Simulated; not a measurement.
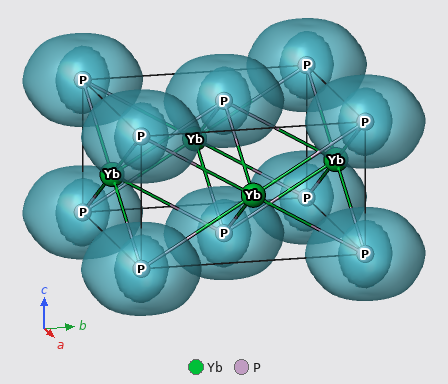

Figure. YbP. Isosurface of the ELF at 0.7 (cyan), seen slightly off an axis. Core shells and regions of very low density are left out. Sticks mark near contacts.

Space group P4/mmm; started from the PbO prototype, which need not be the ambient phase; Hubbard U of 6 eV on Yb f only; the program warned that a starting moment wasn't kept; spin-polarised, but the moments vanished.

Theory: DFT PBE+U, scalar-relativistic, plane waves, PAW.

In a PAW calculation such maps are meaningful between the atoms, not at the nuclei.

Input file:

```
crystal:
  lattice:
    - [5.2362689102, 0.0, 0.0]
    - [0.0, 5.2362689102, 0.0]
    - [0.0, 0.0, 3.095599901]
  atoms:
    - { symbol: Yb, position: [0.5, 0.0, 0.4998379519], spin: 1.0 }
    - { symbol: Yb, position: [0.0, 0.5, 0.5001620481], spin: -1.0 }
    - { symbol: P, position: [0.0, 0.0, 0.0] }
    - { symbol: P, position: [0.5, 0.5, 0.0] }
basis:
  ecutwfc: 420
  ecutrho_ratio: 4
kpoints:
  mp_grid: { grid: [6, 6, 8] }
hamiltonian:
  xc: pbe
  hubbard: { sites: [{ species: Yb, l: f, u_eff: 6.0 }] }
scf:
  occupations: { method: gaussian, width: 0.05 }
  lower_state_search: "off"
output:
  forces: true
  stress: true
  eigenvalues: true
  populations: true
  hubbard: { sites: [{ species: Yb, l: f }] }
  write_density: true
  write_potential: true
  elf: true
  volumetric_format: npy
magnetization:
  spin_polarized: true
checkpoint:
  read: start.run
  write: ck
  compress: false
  write_wavefunctions: false
  write_every: 100000
```

Command:

```sh
dft run input.yaml --threads 2 --pin off --max-ram 2662MiB --backend cpu --events-out ev --progress --plain --runs-dir out
```

Identify the bonds, lone pairs and shells in this picture.

The surface consists of two regions wrapped around P (the valence shell of each), counted in one cell of 4 atoms. Any copies at cell faces, edges or corners count once. Profiles from the grid: Yb–P (3.04 Å): the ELF peaks at about 0.85 in the valence shell of P, 0.9 Å from its nucleus, and drops to about 0.10 between the two atoms.

The PBE+U single point behind this (4 atoms in its input) needed 22 s of wall time on 2 threads of Arm Neoverse V2, with a peak memory of 0.57 GiB. The host was shared, so the time is rough. The program was a development build.
